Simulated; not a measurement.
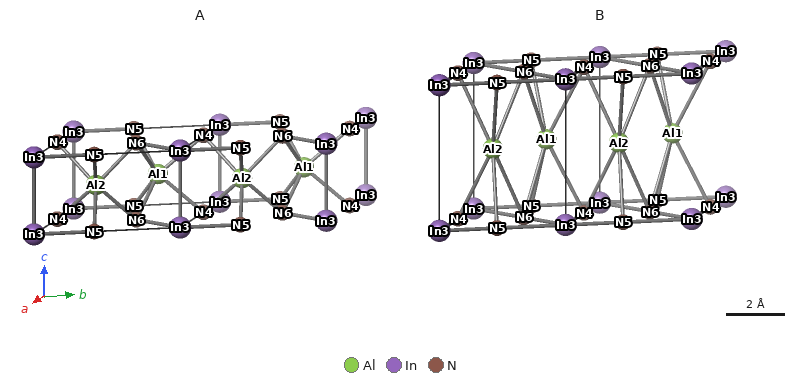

Two geometries of crystalline Al₂InN₃ (a generated structure, set up in P-62m) (coarse preliminary run), drawn at one scale. One is the start of a relaxation, the other its converged end. The picture is a ball-and-stick view of the cell of the calculation, repeated 1 × 2 × 1 with one cell outlined, seen slightly off an axis.

Level of theory: DFT PBE, scalar-relativistic, plane waves, PAW. (plane-wave cutoff 420 eV; k-point mesh 6 × 6 × 4; occupations gaussian; smearing width 0.1 eV; no spin polarisation; cell and atoms relaxed; force threshold 0.04 eV/Å; at most 70 steps)

### Which of the two is the end point?

Structure A is the relaxed one. The largest moves relative to the cell, 0.23 Å, are those of N4, N5 and N6. N5 goes along −b. Al and In stay in place. Cell: a = b 4.544 → 5.266 Å (+15.9 %), c 5.152 → 2.724 Å (−47.1 %). Volume −29.0 %. Near-neighbour distances that change, for instance: In3–In3 5.152 → 2.724 Å, Al1–N4 2.898 → 2.093 Å, In3–N4 2.470 → 3.096 Å, In3–N4 (another image) 2.074 → 2.170 Å. The space group stays P-62m (No. 189). After 15 accepted moves (18 points after the start) the energy has fallen by 1879 meV per atom. The largest force component goes from 0.63 to 0.0023 eV/Å. The pressure goes from −1.31 to 0.02 GPa. The line search rejected the trial step at point 11 of the run, counted from 0. The SCF was repeated twice at an unchanged geometry on a basis and grid sized afresh for the cell, which shifted the energy by 24.6 meV per atom at most.

Time and hardware: the PBE cell relaxation behind this (6 atoms in its input) took 3.2 min on one thread of Intel Xeon at 2.5 GHz (Skylake/Cascade Lake), with a peak memory of 0.42 GiB. Command: `dft run input.yaml --threads 1 --pin off --max-ram 2560MiB --backend cpu --events-out ev --progress --plain --runs-dir out`. The host was shared, and the program was a development build.
